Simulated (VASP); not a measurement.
Run report: MgB9N9, geometry relaxation (part 3 of 7)

The same run, continued: MgB9N9 (slab, 19 atoms in the cell); Kohn-Sham DFT of a periodic cell, PBE, VASP PAW PBE potentials, recommended, no spin polarisation (VASP 6.6.1); cutoff 520 eV, 2×2×1 k-mesh, fermi-dirac of 0.02 eV. It belongs to a series of runs on one base structure; here: start relaxed.

Geometry of the input (Å; fractional positions):
```
7.5300  0.0000  0.0000
-3.7650  6.5212  0.0000
0.0000  0.0000  13.0000
B  0.0000  0.0000  0.0769
B  0.0000  0.3333  0.0769
B  0.0000  0.6667  0.0769
B  0.3333  0.0000  0.0769
B  0.3333  0.3333  0.0769
B  0.3333  0.6667  0.0769
B  0.6667  0.0000  0.0769
B  0.6667  0.3333  0.0769
B  0.6667  0.6667  0.0769
N  0.2222  0.1111  0.0769
N  0.2222  0.4444  0.0769
N  0.2222  0.7778  0.0769
N  0.5556  0.1111  0.0769
N  0.5556  0.4444  0.0769
N  0.5556  0.7778  0.0769
N  0.8889  0.1111  0.0769
N  0.8889  0.4444  0.0769
N  0.8889  0.7778  0.0769
Mg 0.2778  0.2254  0.2446
```

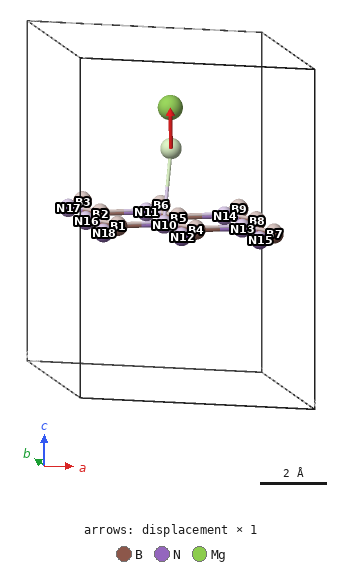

Fig. 1: Start (faint) and end (solid) with the displacements as red arrows, at true length (ball-and-stick view of the cell of the calculation, with the vacuum cut short (origin shifted), seen slightly off an axis). The energy falls by 56.4 meV per atom in 25 geometry steps. Largest force component: 2.7 eV/Å at the start, 0.077 eV/Å at the end. Mg19 moves most: 1.28 Å. Largest moves by element: Mg 1.28 Å, N 0.08 Å, B 0.07 Å. The cell doesn't change. Among the contacts that change: N10–Mg19 2.304 → 3.596 Å. Near contacts open: N10–Mg19 (2.30 → 3.60 Å). (Atoms are counted from 1 in the order of the input.)

Parts of OUTCAR:
```
SYSTEM = MgB9N9
   PREC = Accurate
   ENCUT = 520
   EDIFF = 1E-7
   ISMEAR = -1
   LREAL = Auto
   LASPH = .TRUE.
   NELM = 80
   ISIF = 2
   GGA = PE
   IBRION = 2
   NSW = 45
   EDIFFG = -0.08

 ion  position               nearest neighbor table
   1  0.000  0.000  0.077-  18 1.45  10 1.45  16 1.45  19 2.91
   2  0.000  0.333  0.077-  16 1.45  11 1.45  17 1.45
   3  0.000  0.667  0.077-  12 1.45  18 1.45  17 1.45
   4  0.333  0.000  0.077-  12 1.45  10 1.45  13 1.45
   5  0.333  0.333  0.077-  10 1.45  11 1.45  14 1.45  19 2.29
   6  0.333  0.667  0.077-  12 1.45  11 1.45  15 1.45
   7  0.667  0.000  0.077-  15 1.45  16 1.45  13 1.45
   8  0.667  0.333  0.077-  13 1.45  17 1.45  14 1.45
   9  0.667  0.667  0.077-  18 1.45  15 1.45  14 1.45
  10  0.222  0.111  0.077-   5 1.45   1 1.45   4 1.45  19 2.30
  11  0.222  0.444  0.077-   2 1.45   5 1.45   6 1.45
  12  0.222  0.778  0.077-   4 1.45   3 1.45   6 1.45
  13  0.556  0.111  0.077-   8 1.45   7 1.45   4 1.45
  14  0.556  0.444  0.077-   8 1.45   9 1.45   5 1.45
  15  0.556  0.778  0.077-   7 1.45   9 1.45   6 1.45
  16  0.889  0.111  0.077-   2 1.45   7 1.45   1 1.45
  17  0.889  0.444  0.077-   8 1.45   2 1.45   3 1.45
  18  0.889  0.778  0.077-   1 1.45   9 1.45   3 1.45
  19  0.278  0.225  0.245-   5 2.29  10 2.30   1 2.91

  LATTYP: Found a hexagonal cell.
 ALAT       =     7.5300000000
 C/A-ratio  =     1.7264276228

  Lattice vectors:

 A1 = (   7.5300000000,   0.0000000000,   0.0000000000)
 A2 = (  -3.7650000000,   6.5211710000,   0.0000000000)
 A3 = (   0.0000000000,   0.0000000000,  13.0000000000)

Analysis of symmetry for initial positions (statically):
=====================================================================
 Subroutine PRICEL returns:
 Original cell was already a primitive cell.

 Routine SETGRP: Setting up the symmetry group for a
 hexagonal supercell.

 Subroutine GETGRP returns: Found  1 space group operations
 (whereof  1 operations were pure point group operations)
 out of a pool of 24 trial point group operations.

The static configuration has the point symmetry C_1 .

Analysis of symmetry for dynamics (positions and initial velocities):
=====================================================================
 Subroutine PRICEL returns:
 Original cell was already a primitive cell.

 Routine SETGRP: Setting up the symmetry group for a
 hexagonal supercell.

 Subroutine GETGRP returns: Found  1 space group operations
 (whereof  1 operations were pure point group operations)
 out of a pool of 24 trial point group operations.

The dynamic configuration has the point symmetry C_1 .

 Subroutine INISYM returns: Found  1 space group operations
 (whereof  1 operations are pure point group operations),
 and found     1 'primitive' translations

----------------------------------------------------------------------------------------

                                     Primitive cell

  volume of cell :     638.3574

  direct lattice vectors                    reciprocal lattice vectors
     7.530000000  0.000000000  0.000000000     0.132802125  0.076673346  0.000000000
    -3.765000000  6.521171000  0.000000000     0.000000000  0.153346692  0.000000000
     0.000000000  0.000000000 13.000000000     0.000000000  0.000000000  0.076923077

  length of vectors
     7.530000000  7.529999748 13.000000000     0.153346687  0.153346692  0.076923077

  position of ions in fractional coordinates (direct lattice)
     0.000000000  0.000000000  0.076923100
     0.000000000  0.333333300  0.076923100
     0.000000000  0.666666700  0.076923100
     0.333333300  0.000000000  0.076923100
     0.333333300  0.333333300  0.076923100
     0.333333300  0.666666700  0.076923100
     0.666666700  0.000000000  0.076923100
     0.666666700  0.333333300  0.076923100
     0.666666700  0.666666700  0.076923100
     0.222222200  0.111111100  0.076923100
     0.222222200  0.444444400  0.076923100
     0.222222200  0.777777800  0.076923100
     0.555555600  0.111111100  0.076923100
     0.555555600  0.444444400  0.076923100
     0.555555600  0.777777800  0.076923100
     0.888888900  0.111111100  0.076923100
     0.888888900  0.444444400  0.076923100
     0.888888900  0.777777800  0.076923100
     0.277767100  0.225398700  0.244615400

  ion indices of the primitive-cell ions
   primitive index   ion index
                 1           1
                 2           2
                 3           3
                 4           4
                 5           5
                 6           6
                 7           7
                 8           8
                 9           9
                10          10
                11          11
                12          12
                13          13
                14          14
                15          15
                16          16
                17          17
                18          18
                19          19

----------------------------------------------------------------------------------------

 KPOINTS: Automatic mesh

Automatic generation of k-mesh.
 Grid dimensions read from file:
 generate k-points for:    2    2    1

 Generating k-lattice:

  Cartesian coordinates                     Fractional coordinates (reciprocal lattice)
     0.066401062  0.038336673  0.000000000     0.500000000  0.000000000  0.000000000
     0.000000000  0.076673346  0.000000000     0.000000000  0.500000000  0.000000000
     0.000000000  0.000000000  0.076923077     0.000000000  0.000000000  1.000000000

  Length of vectors
     0.076673343  0.076673346  0.076923077

  Shift w.r.t. Gamma in fractional coordinates (k-lattice)
     0.000000000  0.000000000  0.000000000

 Subroutine IBZKPT returns following result:
 ===========================================

 Found      4 irreducible k-points:

 Following reciprocal coordinates:
            Coordinates               Weight
  0.000000  0.000000  0.000000      1.000000
  0.500000  0.000000  0.000000      1.000000
  0.000000  0.500000  0.000000      1.000000
  0.500000  0.500000  0.000000      1.000000
   k-points           NKPTS =      4   k-points in BZ     NKDIM =      4   number of bands    NBANDS=     47
   number of dos      NEDOS =    301   number of ions     NIONS =     19
   total plane-waves  NPLWV = 307328
   dimension x,y,z NGX =    56 NGY =   56 NGZ =   98
   dimension x,y,z NGXF=   112 NGYF=  112 NGZF=  196
   ions per type =               9   9   1
   NGX,Y,Z   is equivalent  to a cutoff of  12.36, 12.36, 12.53 a.u.
   NGXF,Y,Z  is equivalent  to a cutoff of  24.73, 24.73, 25.06 a.u.
 SYSTEM =  MgB9N9
   PREC   = accura    normal or accurate (medium, high low for compatibility)
   ISTART =      0    job   : 0-new  1-cont  2-samecut
   ICHARG =      2    charge: 1-file 2-atom 10-const
   ISPIN  =      1    spin polarized calculation?
   LNONCOLLINEAR =      F non collinear calculations
   LSORBIT =      F    spin-orbit coupling
   LASPH  =      T    aspherical Exc in radial PAW
   ENCUT  =  520.0 eV  38.22 Ry    6.18 a.u.  14.00 14.00 24.17*2*pi/ulx,y,z
   NELM   =     80;   NELMIN=  2; NELMDL= -5     # of ELM steps
   EDIFF  = 0.1E-06   stopping-criterion for ELM
   LREAL  =      T    real-space projection
   EDIFFG = -.8E-01   stopping-criterion for IOM
   NSW    =     45    number of steps for IOM
   IBRION =      2    ionic relax: 0-MD 1-quasi-New 2-CG
   NFREE  =      1    steps in history (QN), initial steepest desc. (CG)
   ISIF   =      2    stress and relaxation
   ISYM   =      2    0-nonsym 1-usesym 2-fastsym
   POTIM  = 0.5000    time-step for ionic-motion
   TEBEG  =    0.0;   TEEND  =   0.0 temperature during run
   PSTRESS=    0.0 pullay stress
   NELECT =      74.0000    total number of electrons
   NUPDOWN=      -1.0000    fix difference up-down
   EMIN   =  10.00;   EMAX   =-10.00  energy-range for DOS
   EFERMI =   0.00;   METHOD = LEGACY
   ISMEAR =    -1;   SIGMA  =   0.02  broadening in eV -4-tet -1-fermi 0-gaus
   EFERMI_NEDOS =   21; number of points for ismear=-14 and -15
   IALGO  =     68    algorithm
   IMIX   =      4    mixing-type and parameters
     AMIX     =   0.40;   BMIX     =  1.00
     AMIX_MAG =   1.60;   BMIX_MAG =  1.00
  volume/ion in A,a.u.               =      33.60       226.73
  Fermi-wavevector in a.u.,A,eV,Ry     =   0.798235  1.508445  8.669348  0.637179
  Thomas-Fermi vector in A             =   1.905107
   LORBIT       =      0    0 simple, 1 ext, 2 COOP (PROOUT), +10 PAW based schemes
   GGA     = PE    functional components
   LHFCALC =     F    Hartree Fock is set to
   AEXX    =    0.0000 exact exchange contribution
   IVDW    =     0    specifies the selected vdW correction
   LEPSILON=     F    determine dielectric tensor
   LRPA    =     F    only Hartree local field effects (RPA)
 conjugate gradient relaxation of ions
 non-spin polarized calculation
 RMM-DIIS sequential band-by-band and
  energy-cutoff  :      520.00
  volume of cell :      638.36
 maximum number of plane-waves:     17178
   NGX = 29   NGY = 29   NGZ = 49

--------------------------------------- Ionic step        1  -------------------------------------------

 number of electron      73.9999991 magnetization

 Free energy of the ion-electron system (eV)
  ---------------------------------------------------
  ext. energy  EPLUGINS =         0.00000000
  ---------------------------------------------------
  free energy    TOTEN  =      -157.35107280 eV

  energy without entropy =     -157.35107280  energy(sigma->0) =     -157.35107280

------------------------ aborting loop because EDIFF is reached ----------------------------------------

  FORCE on cell =-STRESS in cart. coord.  units (eV):
  Direction    XX          YY          ZZ          XY          YZ          ZX
  --------------------------------------------------------------------------------------
  -------------------------------------------------------------------------------------
  Total        1.4249550      1.9499145      5.6355529      0.0045110     -0.3832059     -0.0138815
  in kB        3.5764143      4.8939804     14.1443565      0.0113219     -0.9617869     -0.0348403
  external PRESSURE =       7.5382504 kB  Pullay stress =       0.0000000 kB

 VOLUME and BASIS-vectors are now :
 -----------------------------------------------------------------------------
  energy-cutoff  :      520.00
  volume of cell :      638.36
      direct lattice vectors                 reciprocal lattice vectors
     7.530000000  0.000000000  0.000000000     0.132802125  0.076673346  0.000000000
    -3.765000000  6.521171000  0.000000000     0.000000000  0.153346692  0.000000000
     0.000000000  0.000000000 13.000000000     0.000000000  0.000000000  0.076923077

 POSITION                                       TOTAL-FORCE (eV/Angst)
 -----------------------------------------------------------------------------------
      0.00000      0.00000      1.00000        -0.592417     -0.465203     -0.280247
     -1.25500      2.17372      1.00000        -0.239877      0.020573     -0.024898
     -2.51000      4.34745      1.00000         0.000648     -0.063183      0.080404
      2.51000      0.00000      1.00000         0.593713     -0.458139     -0.277934
      1.25500      2.17372      1.00000         0.014320      1.030973     -1.018329
     -0.00000      4.34745      1.00000         0.057336      0.200616      0.016277
      5.02000      0.00000      1.00000        -0.005703     -0.155956      0.106970
      3.76500      2.17372      1.00000         0.231877      0.017476     -0.021165
      2.51000      4.34745      1.00000        -0.058226      0.193878      0.018137
      1.25500      0.72457      1.00000         0.001700     -0.217102     -0.634040
     -0.00000      2.89830      1.00000         0.050907     -0.120561     -0.281417
     -1.25500      5.07202      1.00000        -0.033727      0.154480     -0.023401
      3.76500      0.72457      1.00000        -0.225605      0.028703      0.003605
      2.51000      2.89830      1.00000        -0.053634     -0.120591     -0.279327
      1.25500      5.07202      1.00000        -0.000818     -0.024552     -0.021523
      6.27500      0.72457      1.00000         0.229142      0.031419      0.002944
      5.02000      2.89830      1.00000         0.001776     -0.033387     -0.040812
      3.76500      5.07202      1.00000         0.034813      0.156305     -0.024368
      1.24296      1.46986      3.18000        -0.006224     -0.175749      2.699122
 -----------------------------------------------------------------------------------
    total drift:                                0.000229      0.000055      0.002124

  FREE ENERGIE OF THE ION-ELECTRON SYSTEM (eV)
  ---------------------------------------------------
  free  energy   TOTEN  =      -157.3510727977 eV

  energy  without entropy=     -157.3510727977  energy(sigma->0) =     -157.35107280

--------------------------------------- Ionic step        2  -------------------------------------------

 number of electron      73.9999991 magnetization

------------------------ aborting loop because EDIFF is reached ----------------------------------------

  FORCE on cell =-STRESS in cart. coord.  units (eV):
  Direction    XX          YY          ZZ          XY          YZ          ZX
  --------------------------------------------------------------------------------------
  -------------------------------------------------------------------------------------
  Total        1.8715890      1.8428526      3.5784953      0.0058074     -0.2604554     -0.0059351
  in kB        4.6973958      4.6252720      8.9814636      0.0145757     -0.6537022     -0.0148961
  external PRESSURE =       6.1013771 kB  Pullay stress =       0.0000000 kB

 VOLUME and BASIS-vectors are now :
 -----------------------------------------------------------------------------
  energy-cutoff  :      520.00
  volume of cell :      638.36
      direct lattice vectors                 reciprocal lattice vectors
     7.530000000  0.000000000  0.000000000     0.132802125  0.076673346  0.000000000
    -3.765000000  6.521171000  0.000000000     0.000000000  0.153346692  0.000000000
     0.000000000  0.000000000 13.000000000     0.000000000  0.000000000  0.076923077

 POSITION                                       TOTAL-FORCE (eV/Angst)
 -----------------------------------------------------------------------------------
      3.73642      6.49873      0.98648         1.422087      1.060465     -0.173446
      6.26343      2.17472      0.99880         0.636892     -0.216838     -0.042823
      5.02003      4.34440      1.00388         0.001636      0.341138     -0.014093
     -1.22636      6.49907      0.98659        -1.425021      1.039259     -0.172508
      1.25569      2.22346      0.95087        -0.038291     -2.237013     -0.380884
      0.00277      4.35713      1.00079        -0.310422     -0.437749     -0.033233
      1.25473      6.51365      1.00516         0.014574      0.573115      0.041278
      3.77619      2.17457      0.99898        -0.614367     -0.209783     -0.042174
      2.50719      4.35680      1.00088         0.309704     -0.421832     -0.032449
      1.25508      0.71410      0.96941         0.003234      0.551394     -0.342280
      0.00246      2.89248      0.98642        -0.660591      1.012276     -0.236397
     -1.25663      5.07947      0.99887         0.318095     -1.006503      0.006415
      3.75412      0.72596      1.00017         1.134971     -0.102220     -0.018731
      2.50741      2.89248      0.98652         0.693780      1.019056     -0.234189
      1.25496      5.07084      0.99896         0.002971      0.112209      0.016604
      6.28605      0.72609      1.00014        -1.149043     -0.113498     -0.020932
      5.02009      2.89669      0.99803        -0.015391      0.193882      0.036580
      3.76668      5.07956      0.99882        -0.321838     -1.025621      0.006488
      1.24266      1.46138      3.31021        -0.002979     -0.131739      1.636772
 -----------------------------------------------------------------------------------
    total drift:                               -0.001373      0.003726     -0.000089

  FREE ENERGIE OF THE ION-ELECTRON SYSTEM (eV)
  ---------------------------------------------------
  free  energy   TOTEN  =      -157.5849259627 eV

  energy  without entropy=     -157.5849259627  energy(sigma->0) =     -157.58492596
```

The PBE relaxation behind this (19 atoms in its input) took 56 min of wall time on one MPI rank of Intel Xeon Platinum 8488C (Sapphire Rapids). Command: `mpirun -np 1 vasp_std > vasp.out`. The host was shared, so the time is rough.
